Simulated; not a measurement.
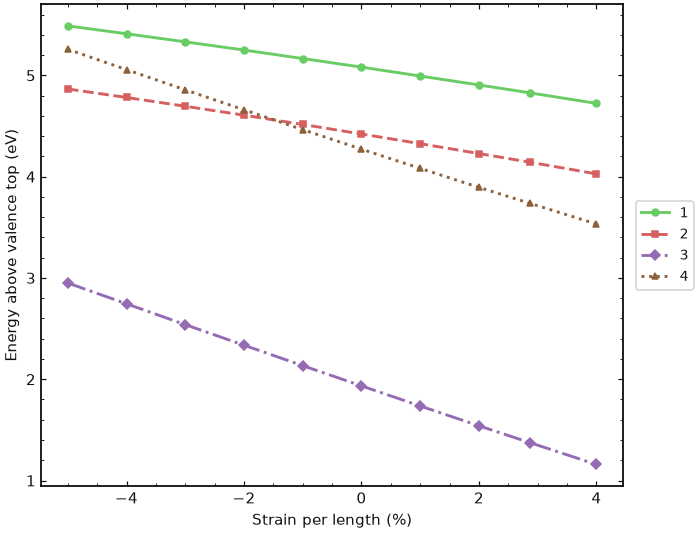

Lowest conduction level at each named k point, counted from the valence-band top at Γ. The names follow the standardised cell of this lattice; in reduced coordinates of the cell that was run, A is (0, 0, 0.5), L is (0.5, 0, 0.5) and M is (0.5, 0, 0). The curves are numbered.

System: wurtzite GaN, space group P6_3mc (No. 186), 4 atoms in the cell, relaxed with r2SCAN; unstrained, a = 3.183 Å, c = 5.184 Å (hexagonal axes). All lengths are scaled by the strain listed, and the atoms are relaxed again with r2SCAN. Points keep the names and reduced coordinates of the unstrained primitive cell. Level of theory: PBE, built-in PAW set, no spin polarisation, no spin-orbit coupling, 12×12×6 k mesh, 420 eV cutoff.

Q: Which curve belongs to which k point: A, L, M and Γ?

A: 1 is M; 2 is L; 3 is Γ; 4 is A. Γ falls by 1.79 eV, A falls by 1.73 eV, L falls by 0.84 eV and M falls by 0.77 eV.

Q: Which of these conduction levels is lowest, and does that change?

A: The lowest is the one at Γ, over the whole range, so among these points the gap stays direct.

LDA, GGA and most meta-GGA functionals understate gaps.

Run times: 10 timed runs behind this (PBE single point; inputs of 4 atoms) took 2.2 to 4.5 s of wall time each (median 2.8 s), on 2 to 4 threads of various AMD EPYC and Intel Xeon processors (where recorded). Some hosts were shared with other jobs. The program was a development build.
